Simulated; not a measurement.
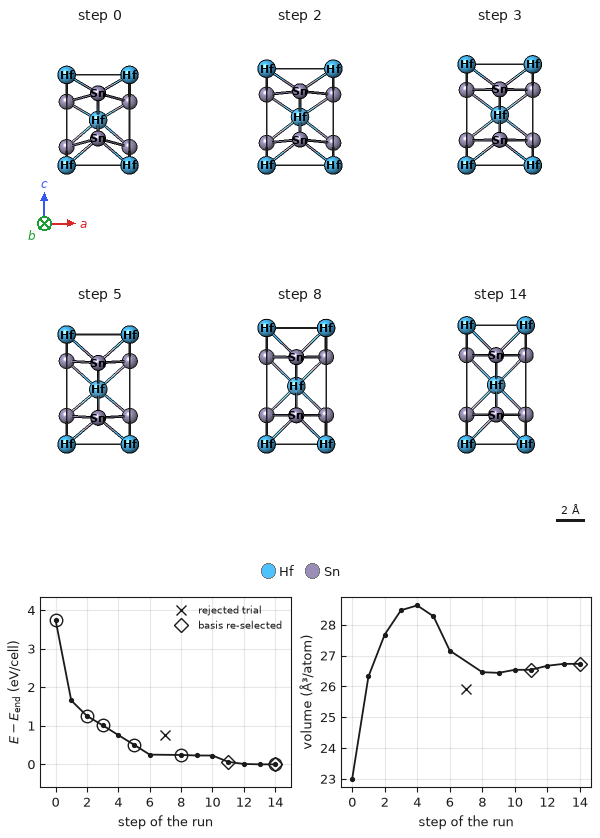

Frames of a relaxation of crystalline HfSn₂ (built on the tetragonal zirconia_137 type) (coarse preliminary run), marked on the history of the run. Style: ball-and-stick. Shown: the cell of the calculation, along the b axis.

Case: tetragonal zirconia type (P4_2/nmc, No. 137).

Theory: DFT PBE, scalar-relativistic, plane waves, PAW. (plane-wave cutoff 420 eV; k-point mesh 4 × 4 × 4; occupations gaussian; smearing width 0.1 eV; no spin polarisation; cell and atoms relaxed; force threshold 0.04 eV/Å; at most 70 steps)

### What happens along the run?

The largest moves relative to the cell, 0.41 Å, are those of Sn atoms. Hf stays in place. Cell: a = b 4.577 → 4.303 Å (−6.0 %), c 6.589 → 8.664 Å (+31.5 %). Volume +16.2 %. Some distances before and after: Hf–Sn 2.651 → 3.053 Å, Sn–Sn 3.295 → 3.042 Å, Hf–Sn 3.011 → 3.053 Å. The space group (tolerance 0.01 Å) goes from P4_2/nmc (No. 137) to I4/mmm (No. 139). After 11 accepted moves (14 points after the start) the energy has fallen by 3.750 eV per cell of the calculation. Largest force component: 1.6 eV/Å at the start, 0.00042 eV/Å at the end. The pressure goes from 22.33 to 0.07 GPa. The line search rejected the trial step at point 7 of the run, counted from 0. At 2 points the geometry stayed and the basis and grid were re-selected for the new cell (energy shift of 0.163 eV per cell of the calculation at most each time). Energy changes below include the shifts from bases selected anew. From step 0 to 2: Sn atoms move most (0.21 Å), volume +20.3 %, energy −2.493 eV per cell of the calculation. From step 2 to 3: Sn atoms move most (0.10 Å), volume +2.8 %, energy −0.243 eV per cell of the calculation. From step 3 to 5: Sn atoms move most (0.09 Å), volume −0.7 %, energy −0.505 eV per cell of the calculation. From step 5 to 8: Sn atoms move most (0.07 Å), volume −6.4 %, energy −0.266 eV per cell of the calculation. From step 8 to 14: volume +1.0 %, energy −0.243 eV per cell of the calculation.

```json
{"step": "0", "E − E(0), meV/atom": "0.00", "largest force component, eV/Å": "1.6203", "pressure, GPa": "22.33", "volume, Å³/atom": "23.005", "note": ""}
{"step": "1", "E − E(0), meV/atom": "-348.57", "largest force component, eV/Å": "0.7147", "pressure, GPa": "5.78", "volume, Å³/atom": "26.324", "note": ""}
{"step": "2", "E − E(0), meV/atom": "-415.56", "largest force component, eV/Å": "0.3312", "pressure, GPa": "1.09", "volume, Å³/atom": "27.685", "note": ""}
{"step": "3", "E − E(0), meV/atom": "-456.04", "largest force component, eV/Å": "0.0579", "pressure, GPa": "-1.11", "volume, Å³/atom": "28.473", "note": ""}
{"step": "4", "E − E(0), meV/atom": "-498.27", "largest force component, eV/Å": "0.1802", "pressure, GPa": "-1.73", "volume, Å³/atom": "28.630", "note": ""}
{"step": "5", "E − E(0), meV/atom": "-540.15", "largest force component, eV/Å": "0.2862", "pressure, GPa": "-1.81", "volume, Å³/atom": "28.276", "note": ""}
{"step": "6", "E − E(0), meV/atom": "-582.91", "largest force component, eV/Å": "0.0861", "pressure, GPa": "-1.09", "volume, Å³/atom": "27.165", "note": ""}
{"step": "7", "E − E(0), meV/atom": "-498.29", "largest force component, eV/Å": "1.0385", "pressure, GPa": "4.50", "volume, Å³/atom": "25.933", "note": "rejected"}
{"step": "8", "E − E(0), meV/atom": "-584.44", "largest force component, eV/Å": "0.0211", "pressure, GPa": "-0.52", "volume, Å³/atom": "26.463", "note": ""}
{"step": "9", "E − E(0), meV/atom": "-586.57", "largest force component, eV/Å": "0.0000", "pressure, GPa": "0.47", "volume, Å³/atom": "26.443", "note": ""}
{"step": "10", "E − E(0), meV/atom": "-586.85", "largest force component, eV/Å": "0.0004", "pressure, GPa": "0.00", "volume, Å³/atom": "26.541", "note": ""}
{"step": "11", "E − E(0), meV/atom": "-613.98", "largest force component, eV/Å": "0.0004", "pressure, GPa": "1.41", "volume, Å³/atom": "26.541", "note": "same geometry, new basis"}
{"step": "12", "E − E(0), meV/atom": "-623.26", "largest force component, eV/Å": "0.0002", "pressure, GPa": "0.56", "volume, Å³/atom": "26.673", "note": ""}
{"step": "13", "E − E(0), meV/atom": "-624.91", "largest force component, eV/Å": "0.0004", "pressure, GPa": "0.07", "volume, Å³/atom": "26.734", "note": ""}
{"step": "14", "E − E(0), meV/atom": "-624.97", "largest force component, eV/Å": "0.0004", "pressure, GPa": "0.07", "volume, Å³/atom": "26.734", "note": "same geometry, new basis"}
```

Timing: the PBE cell relaxation behind this (6 atoms in its input) took 2.7 min (wall time) on one thread of Arm Neoverse V2, with a peak memory of 0.49 GiB. The command was `dft run input.yaml --threads 1 --pin off --max-ram 2560MiB --backend cpu --events-out ev --progress --plain --runs-dir out`. The host was shared, and the program was a development build.
